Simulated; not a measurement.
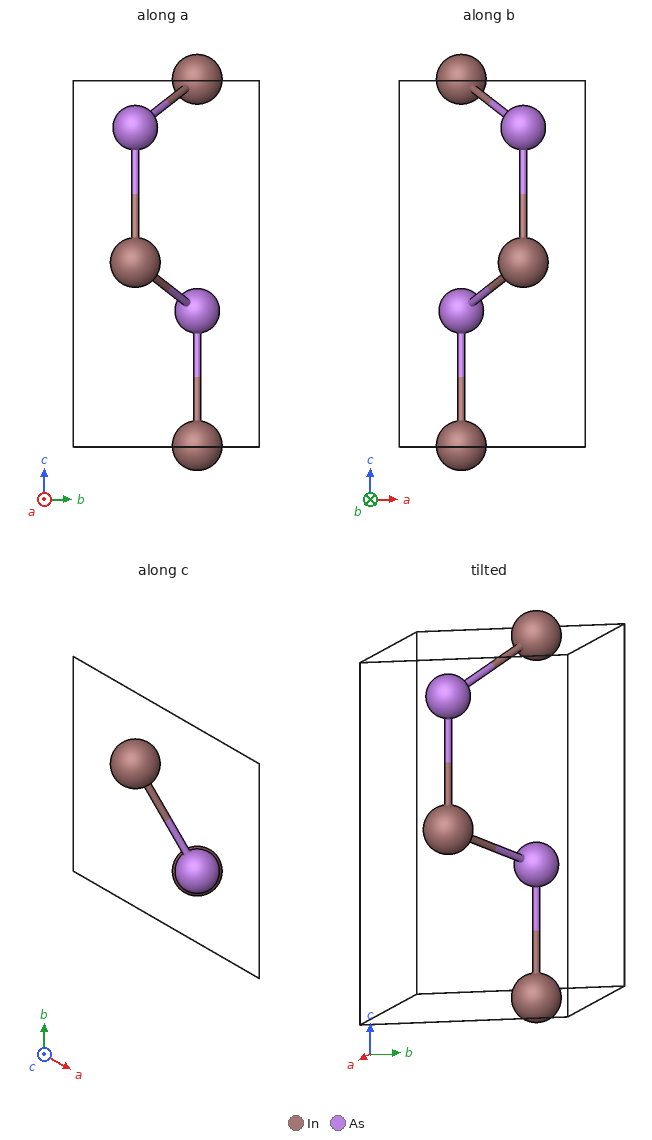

A ball-and-stick rendering, viewed along the a axis, along the b axis, along the c axis and slightly off an axis. Atoms at the boundary of the conventional unit cell (the box) are drawn once for each face, edge or corner they touch.

Lattice parameters: a = 4.204 Å, b = 4.204 Å, c = 7.176 Å, α = 90.00°, β = 90.00°, γ = 120.00°.

> Give the atomic positions as a table of Wyckoff sites, with free fractional coordinates to two decimals.

Space group P6_3mc (No. 186).
| atom | site | x | y | z |
| --- | --- | --- | --- | --- |
| In | 2b | 0.3333 | 0.6667 | 0.00 |
| As | 2b | 0.3333 | 0.6667 | 0.37 |

The cell started as a structure type filled with these elements by a generator (whether the compound takes this form wasn't checked). The cell was then strained or its atoms displaced on purpose. It went into a calculation with the program.

At this level of theory the cell isn't at rest (compressed, at 4 GPa), so its distances can differ from those at equilibrium, the more so the softer the solid.

The PBE single point behind this (4 atoms in its input) needed 26 s (wall time) on 2 threads (processor not recorded). Launch command: `dft run input.yaml --threads 2 --pin off --max-ram 2211MiB --backend cpu --events-out ev --progress --plain --runs-dir out`. The program was a development build.
